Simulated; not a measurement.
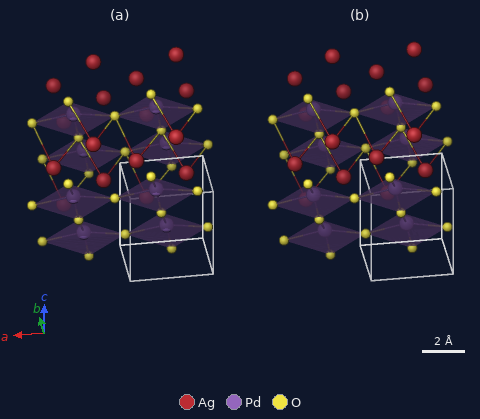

The structure of a crystal of Ag$_{2}$PdO$_{2}$ (built on the random type) before (left) and after (right) a relaxation, at one scale.

The picture is a polyhedral view of the cell of the calculation, repeated 2 × 2 × 2 with one cell outlined, seen from a free direction.

Case: random cell with space group Cmm2 (No. 35).

Theory: DFT PBE, scalar-relativistic, plane waves, PAW.

Input file:
```yaml
crystal:
  lattice:
    - [2.779379385, -3.0086223845, 0.0]
    - [2.779379385, 3.0086223845, 0.0]
    - [0.0, 0.0, 4.4169497859]
  atoms:
    - { symbol: Ag, position: [0.7747124758, 0.2252875242, 0.9098077248] }
    - { symbol: Ag, position: [0.2252875242, 0.7747124758, 0.9098077248] }
    - { symbol: Pd, position: [0.5, 0.5, 0.4233589953] }
    - { symbol: O, position: [0.5, 0.0, 0.3538788275] }
    - { symbol: O, position: [0.0, 0.5, 0.3538788275] }
basis:
  ecutwfc: 420
kpoints:
  mp_grid: { grid: [10, 10, 8] }
hamiltonian:
  xc: pbe
scf:
  occupations: { method: gaussian, width: 0.1 }
output:
  forces: true
  stress: true
  eigenvalues: true
relax:
  adjacent_minimum: "off"
  f_tol: 0.01
  max_steps: 80
  cell: { stress_tol: 0.05 }
```

Run as
```bash
dft run input.yaml --threads 1 --pin off --max-ram 2560MiB --backend cpu --events-out ev --progress --plain --runs-dir out
```

What changed between the two?

Answer. After 8 accepted moves (10 points after the start) the energy has fallen by 14.8 meV per cell of the calculation. Largest force component: 0.15 eV/Å at the start, 0.0026 eV/Å at the end. Pressure: 0.07 GPa at the start and 0.02 GPa at the end. At 2 points the geometry stayed and the basis and grid were re-selected for the new cell (energy shift of 2.6 meV per cell of the calculation at most each time). The largest moves relative to the cell, 0.058 Å, are those of Ag1 and Ag2. Ag2 goes along [1 −1 1]. By element the largest moves are Ag 0.058 Å, O 0.042 Å, Pd 0.021 Å. Cell: a = b 4.096 → 4.035 Å (−1.5 %), c 4.417 → 4.580 Å (+3.7 %), γ 94.5° → 93.1°. Volume +0.8 %. Near-neighbour distances that change, for instance: Ag1–Ag2 2.711 → 2.735 Å, Ag1–Pd3 2.711 → 2.730 Å, Pd3–O4 2.071 → 2.053 Å, Ag1–Ag2 (another image) 2.795 → 2.782 Å. Bond angles that change, for instance: Pd3–O5–Pd3 163.0° → 158.6°, O4–Pd3–O4 163.0° → 158.6°, Ag1–O5–Pd3 117.6° → 120.9°. The space group stays Cmm2 (No. 35). The run took 9.6 min on 1 thread of Arm Neoverse V1, on a shared host, peak memory 0.58 GiB.
